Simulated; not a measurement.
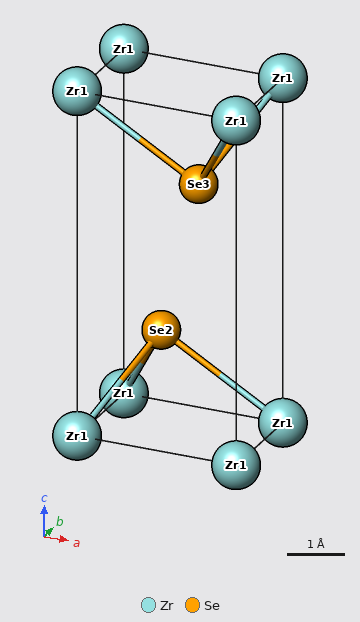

**Figure 1.** The input geometry of the first run (ball-and-stick view of the cell of the calculation, seen slightly off an axis; atoms are numbered from 1 in the order of the input).

**ZrSe2: a failed or faulty run and its cure**

System: ZrSe2 (3 atoms in the cell).
Method of the first run: DFT, PBE, plane waves, PAW, no spin polarisation.

The structure was built on a prototype by a generator. Some settings of this run were made unusual or wrong on purpose. The geometry comes from this level: r2scan-rvv10. Text and figures count atoms from 1; the logs count them from 0 in places.

**Input, the first run**
```yaml
crystal:
  lattice:
    - [3.7881123217, 0.0, 0.0]
    - [-1.8940561609, 3.280601503, 0.0]
    - [0.0, 0.0, 6.1800626954]
  atoms:
    - { symbol: Zr, position: [0.0, 0.0, 0.0] }
    - { symbol: Se, position: [0.3333333333, 0.6666666667, 0.2538098229] }
    - { symbol: Se, position: [0.6666666667, 0.3333333333, 0.7461901771] }
kpoints:
  mp_grid: { grid: [2, 4, 6] }
hamiltonian:
  xc: pbe
scf:
  occupations: { method: fixed }
  n_extra_bands: 4
output:
  forces: true
  stress: true
  eigenvalues: true
```

Launched with:
```bash
dft run input.yaml --threads 4 --pin off --max-ram 3686MiB --backend cpu --events-out ev --progress --plain --runs-dir out
```

Hardware: 4 threads of Arm Neoverse V2, 24 GiB of memory available, shared host.

**Output, shortened to warnings, some set-up lines, iterations and results (the first run)**
```
Warning: crystal.symmetry: narrowed to the stabiliser of the k-point mesh — unitary ops 12 → 4; excluded 8 operations that carry a point of the 2×4×6 mesh (shift [0, 0, 0]) off the mesh (the run samples exactly the mesh kpoints.mp_grid names, as under crystal.symmetry.detect: false, and its converged state has the mesh's symmetry, not the crystal's; ε∞, the Born charges and the force constants of …
Basis set: ecut = 420 eV, 1521 PW (Γ), exchange–correlation on 54×54×90 points (8 copies of the dense FFT grid, shifted against one another)
Symmetry: 4 space group operations
k-points: 22 of 48
Initial density: superposition of atomic densities (neutral atoms: chi_scale 0, normalization atom), corrected by the library's trained network
[...]
SCF iter   1: F=—  HF=-15125.573347 eV  |F-HF|=—  |Δ(HF+E_count)|=         —  Δρ=6.92e-3  dr2=6.24e-2  ethr=1.77e-3  ⟨swp⟩=4.0  Hψ=2072  notcnv=0  defer=16
SCF iter   2: F=—  HF=-15125.561409 eV  |F-HF|=—  |Δ(HF+E_count)|=   1.19e-2  Δρ=3.24e-3  dr2=8.29e-3  ethr=1.42e-4  ⟨swp⟩=2.0  Hψ=792  notcnv=0  defer=44
SCF iter   3: F=—  HF=-15125.560595 eV  |F-HF|=—  |Δ(HF+E_count)|=   8.15e-4  Δρ=1.45e-3  dr2=1.76e-3  ethr=1.88e-5  ⟨swp⟩=3.0  Hψ=1078  notcnv=0  defer=44
SCF iter   4: F=—  HF=-15125.560753 eV  |F-HF|=—  |Δ(HF+E_count)|=   1.59e-4  Δρ=3.61e-4  dr2=1.04e-4  ethr=4.01e-6  ⟨swp⟩=2.0  Hψ=792  notcnv=0  defer=44
SCF iter   5: F=—  HF=-15125.560791 eV  |F-HF|=—  |Δ(HF+E_count)|=   3.72e-5  Δρ=1.18e-4  dr2=1.20e-5  ethr=2.36e-7  ⟨swp⟩=2.0  Hψ=1022  notcnv=0  defer=3
SCF iter   6: F=—  HF=-15125.560791 eV  |F-HF|=—  |Δ(HF+E_count)|=   5.12e-7  Δρ=3.05e-5  dr2=6.64e-7  ethr=2.72e-8  ⟨swp⟩=3.0  Hψ=1019  notcnv=0  defer=3
SCF iter   7: F=-15125.560792 eV  HF=-15125.560792 eV  |F-HF|=4.12e-8  |Δ(HF+E_count)|=   7.90e-7  Δρ=5.35e-6  dr2=3.07e-8  ethr=2.27e-10  ⟨swp⟩=7.6  Hψ=2669  notcnv=0
SCF 1 converged in 7 iterations: F = -15125.560792 eV  dr2 = 3.07e-8
SCF converged after 7 iterations
Free energy (F): -15125.560792 eV
Harris-Foulkes:  -15125.560792 eV  (|F-HF|=4.12e-8)
Internal energy: -15125.560792 eV  (E = F + TS)
E sigma→0 (E₀):  -15125.560792 eV
Fermi energy:    8.905804 eV
--- Per-component energies (eV) ---
  E_band       = -889.858709
  E_kinetic    = 571.709585
  E_local      = -5839.779557  (includes V_loc(G=0)·N_el)
  E_nonlocal   = -1114.799401
  E_hartree    = 2760.914807
  E_xc         = -371.587438
  E_vxc        = -389.162376  (∫ρ·V_xc dr)
  E_paw        = -6774.922150  (= ΣΔE_a)
  E_vpaw       = 360.344185  (= ΣTr[D̂ρ^β])
  E_aug_tail   = -0.001168  (compensation charges beyond the density's cutoff)
  E_ewald      = -4357.095469
  E_smearing   = -0.000000  (= −TS)
  E_closure    = 0.000000  (closes the sum)
  Σ components = -15125.560792   (vs F -15125.560792, Δ=0.00e0)
--- Forces (eV/Å), atoms counted from 1 ---
  atom   1  Zr     0.00000000     0.00000000     0.00000000
  atom   2  Se     0.00000000    -0.04156756    -0.06062836
  atom   3  Se    -0.00000000     0.04156756     0.06062836
  max |Σ_I F_I| component: 0.00e0 eV/Å
--- Stress (GPa, compression-positive) ---
        5.837914       0.000000       0.000000
        0.000000       1.683015      -0.464089
        0.000000      -0.464087       1.389590
  P = ⅓ Tr σ = 2.9702 GPa (29.702 kbar)
```

### Diagnose this run and give a change of the input that cures it.

Some settings of this run were drawn to be unusual or wrong. It converged; results that depend on the unusual settings are not reference values. Warnings of the run: the k-point mesh lowers the symmetry that the run can use.

A run of the same system that converges differs from this input as follows (lines with − go, lines with + come):
```diff
-  mp_grid: { grid: [2, 4, 6] }
+  mp_grid: { grid: [6, 6, 4] }
```

**Output, shortened to warnings, some set-up lines, iterations and results (the second run)**
```
Basis set: ecut = 420 eV, 1521 PW (Γ), exchange–correlation on 54×54×90 points (8 copies of the dense FFT grid, shifted against one another)
Symmetry: 12 space group operations
k-points: 24 of 144
Initial density: superposition of atomic densities (neutral atoms: chi_scale 0, normalization atom), corrected by the library's trained network
[...]
SCF iter   1: F=—  HF=-15126.026715 eV  |F-HF|=—  |Δ(HF+E_count)|=         —  Δρ=1.31e-3  dr2=1.59e-3  ethr=1.77e-3  ⟨swp⟩=4.0  Hψ=2266  notcnv=0  defer=14
SCF iter   2: F=—  HF=-15126.026376 eV  |F-HF|=—  |Δ(HF+E_count)|=   3.40e-4  Δρ=6.60e-4  dr2=2.54e-4  ethr=3.61e-6  ⟨swp⟩=2.0  Hψ=1395  notcnv=0  defer=45
SCF iter   3: F=—  HF=-15126.026493 eV  |F-HF|=—  |Δ(HF+E_count)|=   1.17e-4  Δρ=2.60e-4  dr2=5.13e-5  ethr=5.78e-7  ⟨swp⟩=2.0  Hψ=1157  notcnv=0  defer=38
SCF iter   4: F=—  HF=-15126.026518 eV  |F-HF|=—  |Δ(HF+E_count)|=   2.46e-5  Δρ=8.34e-5  dr2=4.60e-6  ethr=1.17e-7  ⟨swp⟩=2.0  Hψ=816  notcnv=0  defer=2
SCF iter   5: F=—  HF=-15126.026523 eV  |F-HF|=—  |Δ(HF+E_count)|=   5.12e-6  Δρ=1.90e-5  dr2=3.37e-7  ethr=1.05e-8  ⟨swp⟩=2.0  Hψ=800  notcnv=0  defer=5
SCF iter   6: F=-15126.026523 eV  HF=-15126.026523 eV  |F-HF|=3.43e-8  |Δ(HF+E_count)|=   3.75e-7  Δρ=6.52e-6  dr2=3.04e-8  ethr=2.27e-10  ⟨swp⟩=6.5  Hψ=2811  notcnv=0
SCF 1 converged in 6 iterations: F = -15126.026523 eV  dr2 = 3.04e-8
SCF converged after 6 iterations
Free energy (F): -15126.026523 eV
Harris-Foulkes:  -15126.026523 eV  (|F-HF|=3.43e-8)
Internal energy: -15126.026523 eV  (E = F + TS)
E sigma→0 (E₀):  -15126.026523 eV
Fermi energy:    8.839131 eV
--- Per-component energies (eV) ---
  E_band       = -892.955086
  E_kinetic    = 570.366570
  E_local      = -5837.142247  (includes V_loc(G=0)·N_el)
  E_nonlocal   = -1114.126157
  E_hartree    = 2758.479127
  E_xc         = -371.262691
  E_vxc        = -388.752198  (∫ρ·V_xc dr)
  E_paw        = -6775.244488  (= ΣΔE_a)
  E_vpaw       = 359.736434  (= ΣTr[D̂ρ^β])
  E_aug_tail   = -0.001168  (compensation charges beyond the density's cutoff)
  E_ewald      = -4357.095469
  E_smearing   = -0.000000  (= −TS)
  E_closure    = -0.000000  (closes the sum)
  Σ components = -15126.026523   (vs F -15126.026523, Δ=0.00e0)
--- Forces (eV/Å), atoms counted from 1 ---
  atom   1  Zr     0.00000000    -0.00000000     0.00000000
  atom   2  Se     0.00000000    -0.00000000     0.10223186
  atom   3  Se    -0.00000000     0.00000000    -0.10223186
  max |Σ_I F_I| component: 4.63e-18 eV/Å
--- Stress (GPa, compression-positive) ---
        1.265765      -0.000000      -0.000000
       -0.000000       1.265765       0.000000
       -0.000000       0.000000       2.134549
  P = ⅓ Tr σ = 1.5554 GPa (15.554 kbar)
```

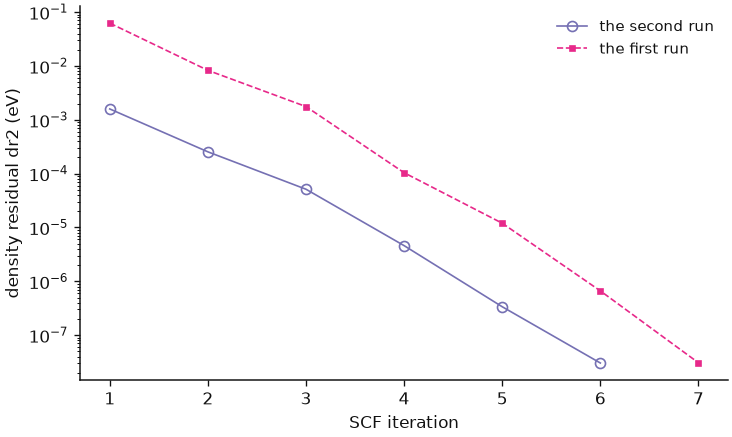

**Figure 2.** Convergence of the two runs: density residual dr2 against the SCF iteration. The second run takes 6 iterations in all, and the first run takes 7.

**The two runs side by side**

| quantity | the first run | the second run |
| --- | --- | --- |
| outcome | converged | converged |
| free energy per atom (eV) | −5041.8536 | −5042.0088 |
| gap on the mesh (eV) | 0.18 | 0.30 |
| pressure (GPa) | 2.97 | 1.56 |
| largest force (eV/Å) | 0.074 | 0.102 |
| SCF iterations | 7 | 6 |
| irreducible k-points | 22 | 24 |
| plane waves at Γ | 1521 | 1521 |
| wall time (shared host) | 0.72 s | 0.72 s |

The free energy of the second run is 155.2 meV per atom lower, which measures how much it depends on this numerical setting. The gap on the mesh goes from 0.18 to 0.30 eV. The pressure goes from 2.97 to 1.56 GPa. The largest force goes from 0.074 to 0.102 eV/Å. The SCF takes 6 iterations against 7. The irreducible k-points go from 22 to 24.
